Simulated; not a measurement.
**Two runs on HfPbS3**

System: HfPbS3 (P4/mmm, 5 atoms in the cell).
Method of run 1: DFT, PBE, plane waves, PAW, no spin polarisation.

The structure was built on a prototype by a generator; it need not be a known phase. The geometry comes from this level: r2SCAN (a point of a series of strains). Text and figures count atoms from 1; the logs count them from 0 in places.

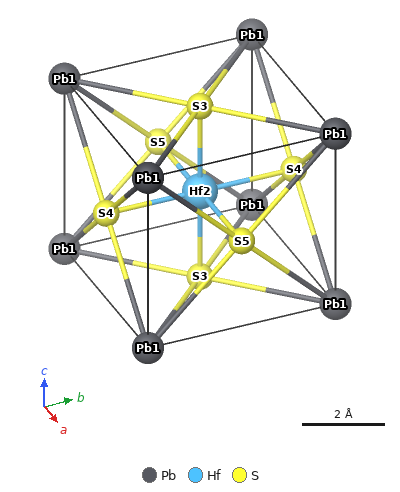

The structure (ball-and-stick view of the cell of the calculation, seen at an oblique angle; atoms are numbered from 1 in the order of the input).

## Input, run 1
```yaml
crystal:
  lattice:
    - [5.0229727347, 0.0, 0.0]
    - [0.0, 5.0229727347, 0.0]
    - [0.0, 0.0, 4.906443059]
  atoms:
    - { symbol: Pb, position: [0.0, 0.0, 0.0] }
    - { symbol: Hf, position: [0.5, 0.5, 0.5] }
    - { symbol: S, position: [0.5, 0.5, 0.0] }
    - { symbol: S, position: [0.5, 0.0, 0.5] }
    - { symbol: S, position: [0.0, 0.5, 0.5] }
kpoints:
  mp_grid: { grid: [6, 6, 6] }
  band_path:
    path: [[0.0, 0.0, 0.0], [0.0, 0.5, 0.0], [0.5, 0.5, 0.0], [0.5, 0.5, 0.5]]
    npoints: 1
hamiltonian:
  xc: pbe
scf:
  occupations: { method: fermi_dirac, width: 0.02 }
  n_extra_bands: 5
output:
  forces: true
  stress: true
  eigenvalues: true
```

Hardware: 2 threads of an x86-64 CPU, shared host.

## Output, shortened to warnings, some set-up lines, iterations and results (run 1)
```
Basis set: ecut = 420 eV, 2445 PW (Γ), exchange–correlation on 72×72×72 points (8 copies of the dense FFT grid, shifted against one another)
Symmetry: 16 space group operations
k-points: 40 of 216
Initial density: superposition of atomic densities (neutral atoms: chi_scale 0, normalization atom), corrected by the library's trained network
[...]
SCF iter   1: F=—  HF=-30338.571442 eV  |F-HF|=—  |Δ(HF+E_count)|=         —  Δρ=3.67e-3  dr2=3.41e-2  ethr=1.77e-3  ⟨swp⟩=6.7  Hψ=5354  notcnv=0
SCF iter   2: F=—  HF=-30338.565226 eV  |F-HF|=—  |Δ(HF+E_count)|=   6.22e-3  Δρ=1.53e-3  dr2=7.04e-3  ethr=5.88e-5  ⟨swp⟩=3.0  Hψ=2285  notcnv=0  defer=32
SCF iter   3: F=—  HF=-30338.563612 eV  |F-HF|=—  |Δ(HF+E_count)|=   1.61e-3  Δρ=4.62e-4  dr2=4.96e-4  ethr=1.21e-5  ⟨swp⟩=2.9  Hψ=1985  notcnv=0  defer=33
SCF iter   4: F=—  HF=-30338.563542 eV  |F-HF|=—  |Δ(HF+E_count)|=   6.97e-5  Δρ=1.91e-4  dr2=4.69e-5  ethr=8.55e-7  ⟨swp⟩=2.1  Hψ=2436  notcnv=0  defer=33
SCF iter   5: F=—  HF=-30338.563495 eV  |F-HF|=—  |Δ(HF+E_count)|=   4.73e-5  Δρ=9.25e-5  dr2=1.10e-5  ethr=8.08e-8  ⟨swp⟩=2.0  Hψ=2444  notcnv=0  defer=33
SCF iter   6: F=—  HF=-30338.563860 eV  |F-HF|=—  |Δ(HF+E_count)|=   3.66e-4  Δρ=1.49e-5  dr2=2.47e-7  ethr=1.90e-8  ⟨swp⟩=2.7  Hψ=2417  notcnv=0  defer=33
SCF iter   7: F=-30338.563861 eV  HF=-30338.563861 eV  |F-HF|=6.05e-9  |Δ(HF+E_count)|=   4.21e-7  Δρ=3.50e-6  dr2=2.26e-8  ethr=1.72e-10  ⟨swp⟩=8.3  Hψ=5909  notcnv=0
SCF 1 converged in 7 iterations: F = -30338.563861 eV  dr2 = 2.26e-8
NSCF: frozen V_eff on 4 k-points
SCF converged after 7 iterations
Free energy (F): -30338.563861 eV
Harris-Foulkes:  -30338.563861 eV  (|F-HF|=6.05e-9)
Internal energy: -30338.563861 eV  (E = F + TS)
E sigma→0 (E₀):  -30338.563861 eV
Fermi energy:    8.903578 eV
--- Per-component energies (eV) ---
  E_band       = -297.417983
  E_kinetic    = 1024.707096
  E_local      = -9101.198454  (includes V_loc(G=0)·N_el)
  E_nonlocal   = -808.576686
  E_hartree    = 4083.011841
  E_xc         = -811.056964
  E_vxc        = -659.122501  (∫ρ·V_xc dr)
  E_paw        = -19130.290909  (= ΣΔE_a)
  E_vpaw       = 1080.749088  (= ΣTr[D̂ρ^β])
  E_aug_tail   = 0.000051  (compensation charges beyond the density's cutoff)
  E_ewald      = -5595.159836
  E_smearing   = -0.000000  (= −TS)
  E_closure    = 0.000000  (closes the sum)
  Σ components = -30338.563861   (vs F -30338.563861, Δ=0.00e0)
--- Forces (eV/Å), atoms counted from 1 ---
  atom   1  Pb    -0.00000000     0.00000000     0.00000000
  atom   2  Hf     0.00000000    -0.00000000     0.00000000
  atom   3  S      0.00000000     0.00000000     0.00000000
  atom   4  S     -0.00000000     0.00000000     0.00000000
  atom   5  S      0.00000000    -0.00000000     0.00000000
  max |Σ_I F_I| component: 1.18e-29 eV/Å
--- Stress (GPa, compression-positive) ---
       -1.395799       0.000000       0.000000
        0.000000      -1.395799       0.000000
        0.000000       0.000000       1.007865
  P = ⅓ Tr σ = -0.5946 GPa (-5.946 kbar)
```

For run 2 the input was changed thus:
```diff
-  xc: pbe
+  xc: r2scan
-  occupations: { method: fermi_dirac, width: 0.02 }
+  occupations: { method: fixed }
```

What does this change do to the results?

The total energies belong to different methods, so their difference says nothing on which is more stable or more accurate. The gap on the mesh goes from 0.64 to 0.93 eV. The pressure goes from −0.59 to −1.64 GPa. The functional changes from PBE to r2SCAN. The number of SCF iterations is the same. The default cutoff goes from 420 to 500 eV with the change. The plane waves at Γ go from 2445 to 3117.

## Output, shortened to warnings, some set-up lines, iterations and results (run 2)
```
Basis set: ecut = 500 eV, 3117 PW (Γ), exchange–correlation on 160×160×144 points (64 copies of the dense FFT grid, shifted against one another)
Symmetry: 16 space group operations
k-points: 40 of 216
Initial density: superposition of atomic densities (neutral atoms: chi_scale 0, normalization atom), corrected by the library's trained network
[...]
SCF iter   1: F=—  HF=-30376.890139 eV  |F-HF|=—  |Δ(HF+E_count)|=         —  Δρ=7.54e-3  dr2=9.52e-2  dr2_τ=6.57e-2  ethr=1.77e-3  ⟨swp⟩=5.0  Hψ=4536  notcnv=0  defer=99
SCF iter   2: F=—  HF=-30376.901514 eV  |F-HF|=—  |Δ(HF+E_count)|=   1.14e-2  Δρ=4.05e-3  dr2=2.84e-2  dr2_τ=1.07e-3  ethr=1.64e-4  ⟨swp⟩=2.2  Hψ=2942  notcnv=0  defer=111
SCF iter   3: F=—  HF=-30376.898680 eV  |F-HF|=—  |Δ(HF+E_count)|=   2.83e-3  Δρ=1.83e-3  dr2=4.79e-3  dr2_τ=4.69e-4  ethr=4.89e-5  ⟨swp⟩=2.7  Hψ=2221  notcnv=0  defer=116
SCF iter   4: F=—  HF=-30376.897602 eV  |F-HF|=—  |Δ(HF+E_count)|=   1.08e-3  Δρ=6.30e-4  dr2=5.43e-4  dr2_τ=1.76e-5  ethr=8.25e-6  ⟨swp⟩=2.9  Hψ=2244  notcnv=0  defer=115
SCF iter   5: F=—  HF=-30376.897686 eV  |F-HF|=—  |Δ(HF+E_count)|=   8.38e-5  Δρ=1.06e-4  dr2=1.27e-5  dr2_τ=1.98e-6  ethr=9.35e-7  ⟨swp⟩=2.2  Hψ=1818  notcnv=0  defer=106
SCF iter   6: F=—  HF=-30376.897691 eV  |F-HF|=—  |Δ(HF+E_count)|=   4.79e-6  Δρ=3.59e-5  dr2=1.42e-6  dr2_τ=9.86e-8  ethr=2.19e-8  ⟨swp⟩=2.1  Hψ=1919  notcnv=0  defer=83
SCF iter   7: F=-30376.897692 eV  HF=-30376.897692 eV  |F-HF|=1.74e-8  |Δ(HF+E_count)|=   1.47e-6  Δρ=7.15e-6  dr2=8.44e-8  dr2_τ=1.24e-8  ethr=1.72e-10  ⟨swp⟩=8.7  Hψ=7992  …
SCF 1 converged in 7 iterations: F = -30376.897692 eV  dr2 = 8.44e-8
NSCF: frozen V_eff on 4 k-points
SCF converged after 7 iterations
Free energy (F): -30376.897692 eV
Harris-Foulkes:  -30376.897692 eV  (|F-HF|=1.74e-8)
Internal energy: -30376.897692 eV  (E = F + TS)
E sigma→0 (E₀):  -30376.897692 eV
Fermi energy:    8.386238 eV
--- Per-component energies (eV) ---
  E_band       = -333.520586
  E_kinetic    = 1023.735902
  E_local      = -9101.559488  (includes V_loc(G=0)·N_el)
  E_nonlocal   = -812.717170
  E_hartree    = 4083.851394
  E_xc         = -766.270812
  E_vxc        = -719.894695  (∫ρ·V_xc dr)
  E_paw        = -19209.735427  (= ΣΔE_a)
  E_vpaw       = 1071.409232  (= ΣTr[D̂ρ^β])
  E_aug_tail   = 0.000021  (compensation charges beyond the density's cutoff)
  E_vtau       = 37.807216  (kinetic-family band-sum trace: ∫τ·v_τ [+ j·A + Jᵃ·Aᵃ] dr)
  E_ewald      = -5595.159836
  E_core_change = 0.957724  (= ΣΔE_core)
  E_smearing   = -0.000000  (= −TS)
  E_closure    = 0.000000  (closes the sum)
  Σ components = -30376.897692   (vs F -30376.897692, Δ=0.00e0)
--- Forces (eV/Å), atoms counted from 1 ---
  atom   1  Pb    -0.00000000     0.00000000     0.00000000
  atom   2  Hf     0.00000000    -0.00000000     0.00000000
  atom   3  S      0.00000000    -0.00000000     0.00000000
  atom   4  S      0.00000000    -0.00000000     0.00000000
  atom   5  S      0.00000000     0.00000000     0.00000000
  max |Σ_I F_I| component: 1.00e-28 eV/Å
--- Stress (GPa, compression-positive) ---
       -2.463455       0.000000       0.000000
        0.000000      -2.463455       0.000000
        0.000000       0.000000      -0.001446
  P = ⅓ Tr σ = -1.6428 GPa (-16.428 kbar)
```

## The two runs side by side

| quantity | run 1 | run 2 |
| --- | --- | --- |
| outcome | converged | converged |
| free energy per atom (eV) | −6067.7128 | −6075.3795 |
| gap on the mesh (eV) | 0.64 | 0.93 |
| pressure (GPa) | −0.59 | −1.64 |
| largest force (eV/Å) | 0.000 | 0.000 |
| SCF iterations | 7 | 7 |
| irreducible k-points | 40 | 40 |
| plane waves at Γ | 2445 | 3117 |
| wall time (shared host) | 8.2 s | 21 s |

For both runs: Spin–orbit coupling is left out, which matters for Hf and Pb.
